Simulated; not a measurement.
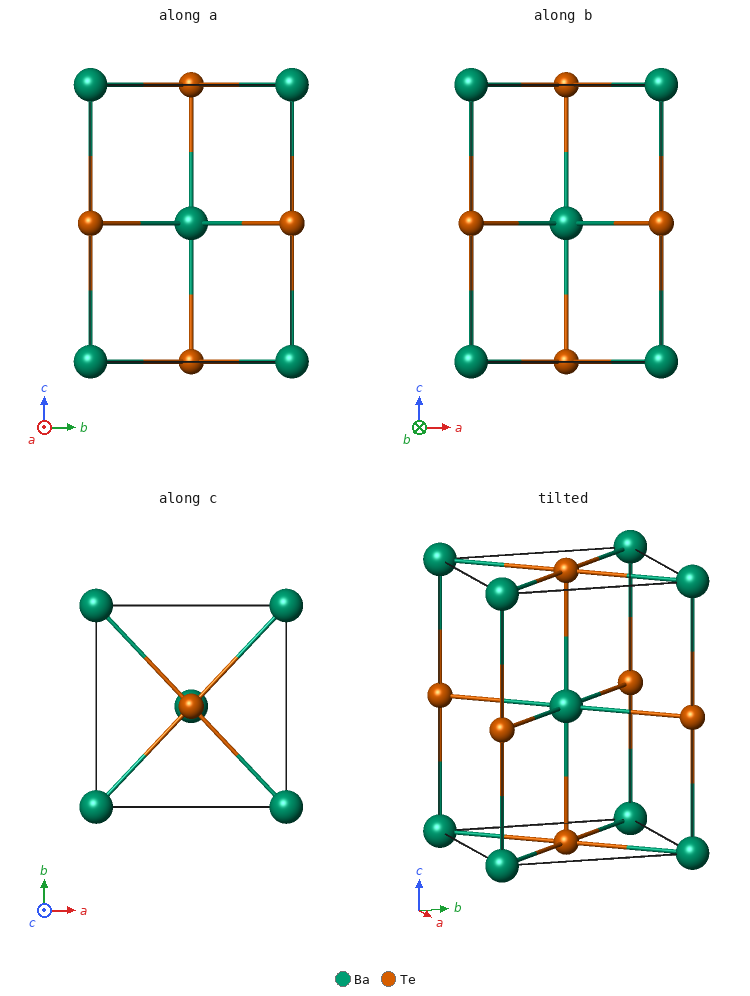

Shown here is a ball-and-stick view of the crystal, taken along the a axis, along the b axis, along the c axis and slightly off an axis. The conventional unit cell is drawn as a box.

Lattice parameters: a = 4.851 Å, b = 5.140 Å, c = 7.065 Å, α = 90.00°, β = 90.00°, γ = 90.00°. Put a along x and b in the xy plane.

Question: Put the structure into a POSCAR file.

Answer:
```
Ba Te
1.0
     4.851    0.000    0.000
     0.000    5.140    0.000
     0.000    0.000    7.065
Ba Te
2 2
Direct
  0.0000 0.0000 0.0000
  0.5000 0.5000 0.5000
  0.0000 0.0000 0.5000
  0.5000 0.5000 0.0000
```

The starting point was a structure type filled with these elements by a generator (whether the compound takes this form wasn't checked). The cell was then strained or its atoms displaced on purpose. A calculation with the program used it as input.

The r2SCAN single point behind this (2 atoms in its input) took 2.9 s (wall time) on 4 threads (processor not recorded). The program was a development build.
